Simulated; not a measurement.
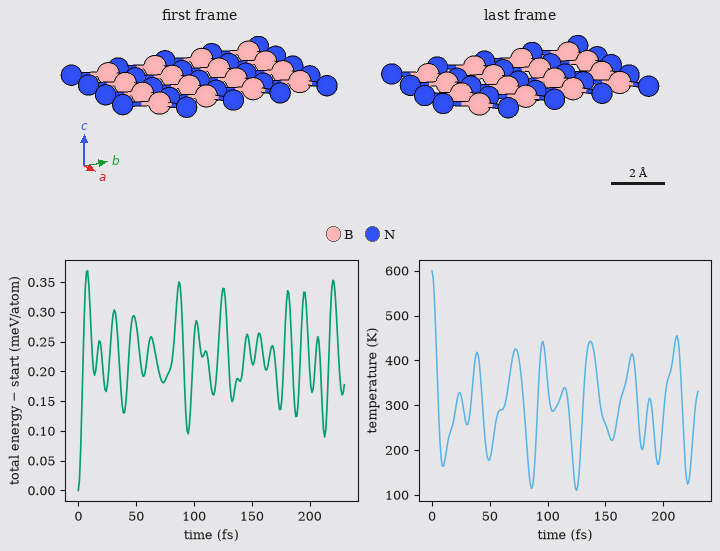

First-principles dynamics of a slab of hBN monolayer (18 atoms in the cell), 230 fs long. A ball-and-stick model of the simulation cell, with the vacuum cut short, seen slightly off an axis. Bonds to atoms that aren't drawn are left out.

All numbers below come from DFT LDA, scalar-relativistic, plane waves, PAW. Settings: plane-wave cutoff 420 eV; k-point mesh 2 × 2 × 1; Fermi-Dirac smearing 0.05 eV; low-accuracy preset; constant energy (NVE); velocities drawn for 600 K; time step 1 fs.

Question: Check the integration.

Answer: The total energy stays between 0 and 0.37 meV per atom of its start. A straight-line fit has a slope that amounts to −0.0009 meV per atom over 230 fs (under 0.1 % of the mean kinetic energy), and the ripple about it is 0.6 % of the kinetic energy's fluctuation. With a drift under 2 % and a ripple under 7 %, the integration is accurate. The mean temperature in the second half is 292 K (standard deviation 90 K). The first frame carries almost no forces, so kinetic energy first flows into potential energy: the temperature drops from 600 to 164 K within 10 fs, and without a thermostat its mean stays below the start. The potential energy in the second half lies on average 37.8 meV per atom above the first frame.

Limits of the set-up: the program's low-accuracy preset was used.

Run time: the LDA dynamics run behind this (18 atoms in its input) took 10 min of wall time on one thread of Arm Neoverse V2, with a peak memory of 0.63 GiB. Command: `dft run input.yaml --threads 1 --pin off --max-ram 3072MiB --backend cpu --events-out ev --progress --plain --runs-dir out`. The host was shared, and the program was a development build.
